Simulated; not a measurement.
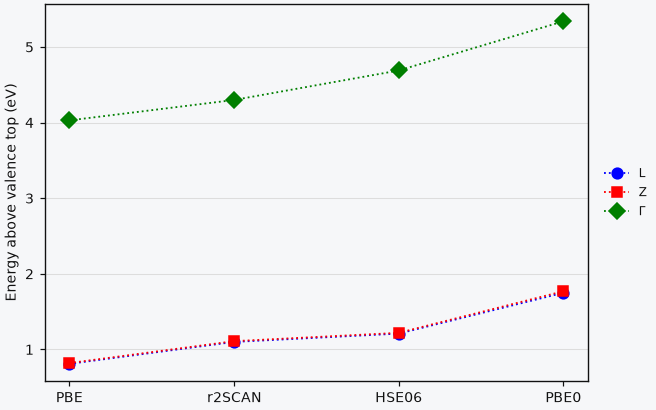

Lowest conduction level at each named k point, counted from the valence-band top at L, by several methods on one cell of PbTe, space group R3m (No. 160), 2 atoms in the primitive cell, relaxed with r2SCAN; a = 4.621 Å, c = 11.330 Å (hexagonal axes). All runs are without spin-orbit coupling and carry no moments. In reduced coordinates of the cell that was run, L is (0.5, 0, 0) and Z is (0.5, 0.5, 0.5).

> Does PBE0 shift these levels rigidly from PBE?

The shifts are +0.94 eV at L, +0.95 eV at Z and +1.31 eV at Γ, and at points that aren't plotted +1.00 eV (F), +1.01 eV (B) and +1.18 eV (Q): over the named points that both runs hold, a spread of 0.37 eV on a mean of 1.06 eV, so one shift describes them only roughly.

> How do the methods rank at L?

From low to high: PBE 0.81, r2SCAN 1.10, HSE06 1.21, PBE0 1.75 eV.

| method | program | L (eV) | Z (eV) | Γ (eV) |
| --- | --- | --- | --- | --- |
| PBE | unnamed code | 0.81 | 0.82 | 4.03 |
| r2SCAN | unnamed code | 1.10 | 1.11 | 4.30 |
| HSE06 | unnamed code | 1.21 | 1.22 | 4.69 |
| PBE0 | unnamed code | 1.75 | 1.77 | 5.34 |

Settings. PBE: built-in PAW set, 8×8×8 k mesh, 420 eV cutoff, Fermi-Dirac smearing of 0.02 eV. r2SCAN: built-in PAW set, 8×8×8 k mesh, 500 eV cutoff, fixed occupations. HSE06: built-in PAW set, 6×6×6 k mesh, 420 eV cutoff, fixed occupations. PBE0: built-in PAW set, 6×6×6 k mesh, 420 eV cutoff, fixed occupations.

These are four of the 5 methods that were run on this cell. Spin-orbit coupling is left out, which matters for Pb and Te. The usual form of PbTe is rocksalt. r2SCAN, HSE06 and PBE0: the PAW data sets were made with another functional. In reduced coordinates of the cell that was run, F is (0.5, 0.5, 0), B is (0.75, 0.5, 0.25) and Q is (0.625, 0.375, 0).

Wall times with 2 atoms in the input: PBE band structure, 5.6 s on 2 threads; r2SCAN single point, 9.8 s on 2 threads; HSE06 single point, 41 s on one NVIDIA H100 GPU, with 2 threads; PBE0 single point, 2 min on one NVIDIA H100 GPU, with 2 threads. They ran on 2 threads of AMD EPYC 7R13 (Zen 3), plus one NVIDIA H100 GPU for 2 of the runs. The times give a sense of scale, and aren't a controlled comparison. The hosts were shared, so the times are rough. The program was a development build.
